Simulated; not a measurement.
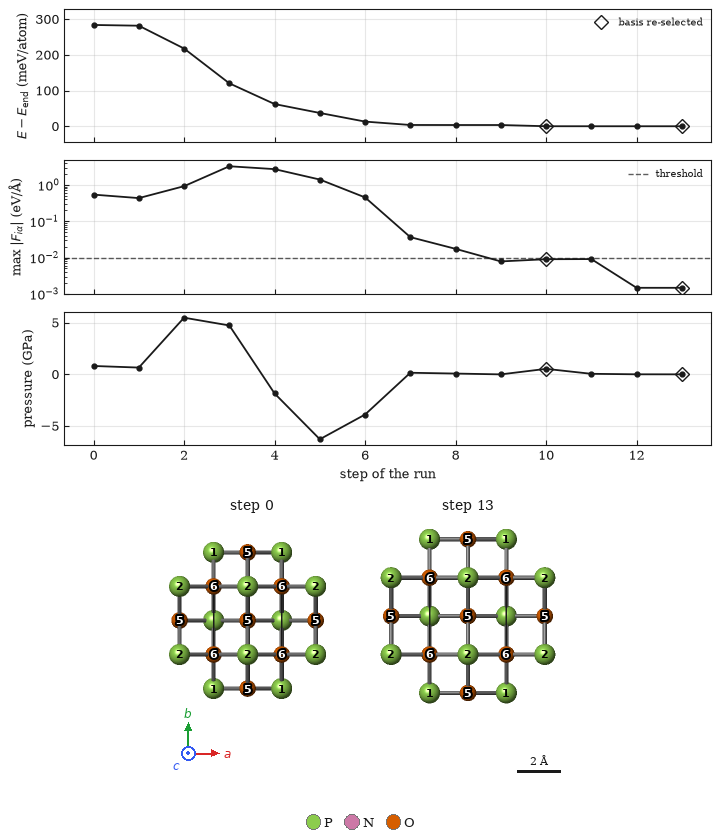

First and last geometry of a relaxation of a crystal of PNO (built on the CaClF-129 type type), with the history of the run. The picture is a ball-and-stick view of the cell of the calculation, seen along the c axis.

Level of theory: DFT, r2SCAN+rVV10, plane waves, PAW. (plane-wave cutoff 500 eV; k-point mesh 8 × 8 × 6; occupations fermi dirac; smearing width 0.03 eV; no spin polarisation; cell and atoms relaxed; force threshold 0.01 eV/Å; at most 120 steps)

**Read the history and describe the run.**

It converged. After 11 accepted moves (13 points after the start) the energy has fallen by 284 meV per atom. Largest force component: 0.54 eV/Å at the start, 0.0015 eV/Å at the end. Pressure: 0.81 GPa at the start and 0.00 GPa at the end. At 2 points the geometry stayed and the basis and grid were re-selected for the new cell (energy shift of 3.4 meV per atom at most each time). The largest moves relative to the cell, 0.42 Å, are those of N atoms. Largest moves by element: N 0.42 Å, P 0.31 Å. O stays in place. Cell: a = b 3.217 → 3.629 Å (+12.8 %), c 4.628 → 4.520 Å (−2.3 %). Volume +24.3 %. Some distances before and after: N–P 2.359 → 2.895 Å, N–P 1.677 → 1.527 Å, O–P 1.985 → 1.994 Å. Among the angles between lasting bonds that change: O–P–O 108.3° → 131.0°, P–O–P 108.3° → 131.0°, N–P–O 125.9° → 114.5°. The space group stays P4/nmm (No. 129). Cost: 3.1 min on 2 threads of AMD EPYC 7571 (shared host), peak memory 0.65 GiB.
